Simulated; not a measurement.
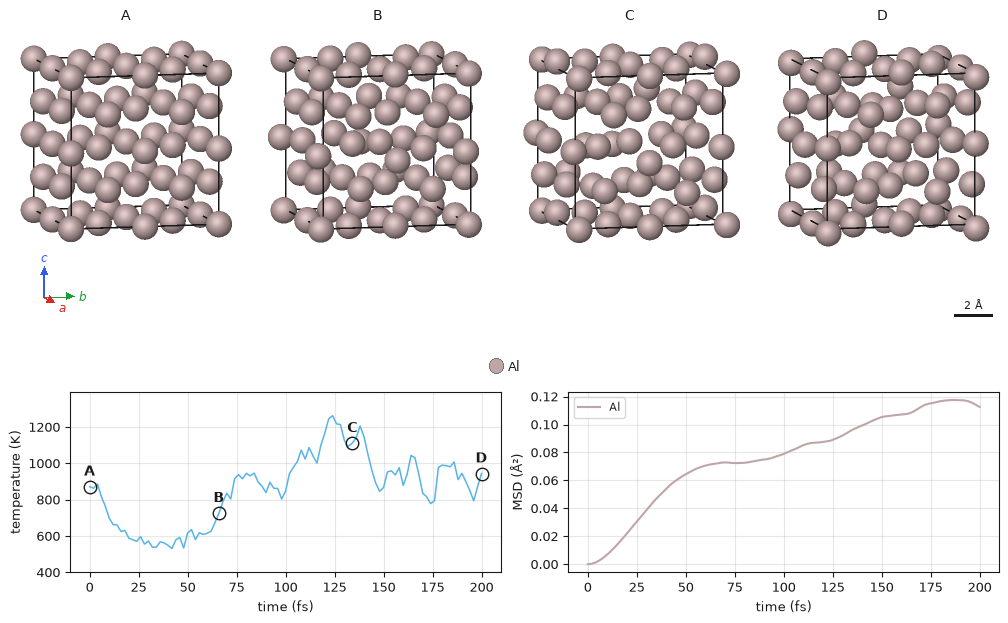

A Born-Oppenheimer molecular dynamics run of a 32-atom cell of Al, 200 fs long. The cell was cut from the fcc crystal. Frames (A at 0 fs, B at 66 fs, C at 134 fs, D at 200 fs) and the history of the run. The picture is a spheres-only view of the simulation cell, seen slightly off an axis.

All numbers below come from DFT PBEsol, scalar-relativistic, plane waves, PAW. Set-up: plane-wave cutoff 420 eV; k-point mesh 2 × 2 × 2; Fermi-Dirac smearing 0.1 eV; volume 1.05 times that of the reference cell; Langevin thermostat (NVT); set temperature 900 K; time step 2 fs; friction 0.02 per fs.

Input
```yaml
crystal:
  lattice:
    - [8.23281, 0.0, 0.0]
    - [0.0, 8.23281, 0.0]
    - [0.0, 0.0, 8.23281]
  atoms:
    - { symbol: Al, position: [0.5, 0.0, 0.0] }
    - { symbol: Al, position: [0.75, 0.25, 0.0] }
    - { symbol: Al, position: [0.75, 0.0, 0.25] }
    - { symbol: Al, position: [0.0, 0.0, 0.0] }
    - { symbol: Al, position: [0.25, 0.25, 0.0] }
    - { symbol: Al, position: [0.5, 0.5, 0.0] }
    - { symbol: Al, position: [0.75, 0.75, 0.0] }
    - { symbol: Al, position: [0.25, 0.0, 0.25] }
    - { symbol: Al, position: [0.5, 0.25, 0.25] }
    - { symbol: Al, position: [0.75, 0.5, 0.25] }
    - { symbol: Al, position: [0.5, 0.0, 0.5] }
    - { symbol: Al, position: [0.75, 0.25, 0.5] }
    - { symbol: Al, position: [0.75, 0.0, 0.75] }
    - { symbol: Al, position: [0.0, 0.5, 0.0] }
    - { symbol: Al, position: [0.25, 0.75, 0.0] }
    - { symbol: Al, position: [0.0, 0.25, 0.25] }
    - { symbol: Al, position: [0.25, 0.5, 0.25] }
    - { symbol: Al, position: [0.5, 0.75, 0.25] }
    - { symbol: Al, position: [0.0, 0.0, 0.5] }
    - { symbol: Al, position: [0.25, 0.25, 0.5] }
    - { symbol: Al, position: [0.5, 0.5, 0.5] }
    - { symbol: Al, position: [0.75, 0.75, 0.5] }
    - { symbol: Al, position: [0.25, 0.0, 0.75] }
    - { symbol: Al, position: [0.5, 0.25, 0.75] }
    - { symbol: Al, position: [0.75, 0.5, 0.75] }
    - { symbol: Al, position: [0.0, 0.75, 0.25] }
    - { symbol: Al, position: [0.0, 0.5, 0.5] }
    - { symbol: Al, position: [0.25, 0.75, 0.5] }
    - { symbol: Al, position: [0.0, 0.25, 0.75] }
    - { symbol: Al, position: [0.25, 0.5, 0.75] }
    - { symbol: Al, position: [0.5, 0.75, 0.75] }
    - { symbol: Al, position: [0.0, 0.75, 0.75] }
basis:
  ecutwfc: 420.0
kpoints:
  mp_grid: { grid: [2, 2, 2] }
hamiltonian:
  xc: pbesol
scf:
  occupations: { method: fermi_dirac, width: 0.1 }
  lower_state_search: "off"
md:
  timestep: 2
  n_steps: 100
  ensemble: nvt_langevin
  temperature: 900.0
  initial_velocities: maxwell_boltzmann
  seed: 103231
  friction: 0.02
```

Run as
```bash
dft run input.yaml --threads 2 --pin off --max-ram 5120MiB --backend cpu --events-out ev --progress --plain --runs-dir out
```

Q: What do the frames and curves show?

A: The mean temperature in the second half is 994 K (standard deviation 123 K). The potential energy in the second half lies on average 123 meV per atom above the first frame. In the second half of the run the atoms are, in the root-mean-square, this far from where they began (common drift taken out): Al 0.32 Å. That is small against the typical shortest distance between atoms in the first frame, about 2.9 Å: the atoms vibrate about their sites and the arrangement holds.

Limits of the set-up: the k-point mesh may be coarse for a cell with partly filled bands.

Cost: 11 min on 2 threads of Arm Neoverse V2, with other jobs on the host, peak memory 1.2 GiB.
